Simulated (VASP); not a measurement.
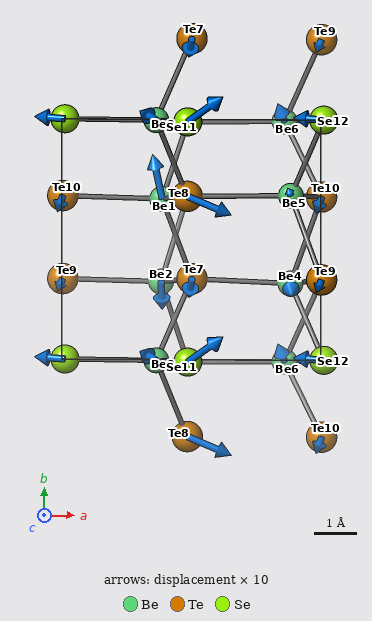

A relaxation of a crystal of Be3Te2Se (a generated structure, set up in P1). The starting structure is drawn; blue arrows show the displacements (the part carried along by the change of the cell is left out), 10 times their true length.

Style: ball-and-stick. Shown: the cell of the calculation, reduced to other axes, along the c axis. Lengths and directions refer to the drawn axes.

The run lets cell and atoms move.

The calculation used Kohn-Sham DFT of a periodic cell, PBE, VASP PAW PBE potentials, recommended (VASP).

Input
```
ALGO = Fast ; EDIFF = 1E-5
EDIFFG = -0.03 ; ENCUT = 520
GGA = PE ; IBRION = 2
ISIF = 3 ; ISMEAR = 0
ISYM = 0 ; LASPH = True
LCHARG = False ; LREAL = Auto
LWAVE = False ; NELM = 80
NSW = 110 ; PREC = Normal
SIGMA = 0.05
```

Run as
```bash
cat potpaw_PBE.64/Be/POTCAR potpaw_PBE.64/Te/POTCAR potpaw_PBE.64/Se/POTCAR > POTCAR
mpirun -np 1 vasp_std > vasp.out
```

Describe the change and its energy.

Answer. After 13 geometry steps the energy has fallen by 0.506 eV per cell of the calculation. Largest force component: 1.3 eV/Å at the start, 0.029 eV/Å at the end. The pressure goes from 2.52 to −0.03 GPa. The largest moves relative to the cell, 0.12 Å, are those of Te8 and Se11. Se11 goes along [3 2 1]. By element the largest moves are Se 0.12 Å, Te 0.12 Å, Be 0.12 Å. The volume changes by +3.0 %, with a 6.271 → 6.401 Å (+2.1 %), b 6.660 → 6.726 Å (+1.0 %), c 6.673 → 6.717 Å (+0.7 %), α 60.9° → 60.1°, β 88.4° → 90.0°, γ 89.5° → 90.0°. Among the contacts that change: Be1–Te7 2.250 → 2.450 Å, Be3–Se11 2.123 → 2.261 Å, Be4–Se12 2.366 → 2.253 Å, Be3–Te8 2.340 → 2.452 Å. Bond angles that change, for instance: Be1–Te8–Be3 116.5° → 109.3°, Te10–Be1–Se11 104.6° → 111.6°, Be2–Te8–Be5 104.1° → 109.4°. Within 0.06 Å the space group is P1 at the start and Cmc2_1 at the end; at a tighter tolerance it can be lower.

Cost: the PBE cell relaxation behind this (12 atoms in its input) took 6.4 min of wall time on one MPI rank of Intel Xeon Platinum 8488C (Sapphire Rapids). The host was shared, so the time is rough.
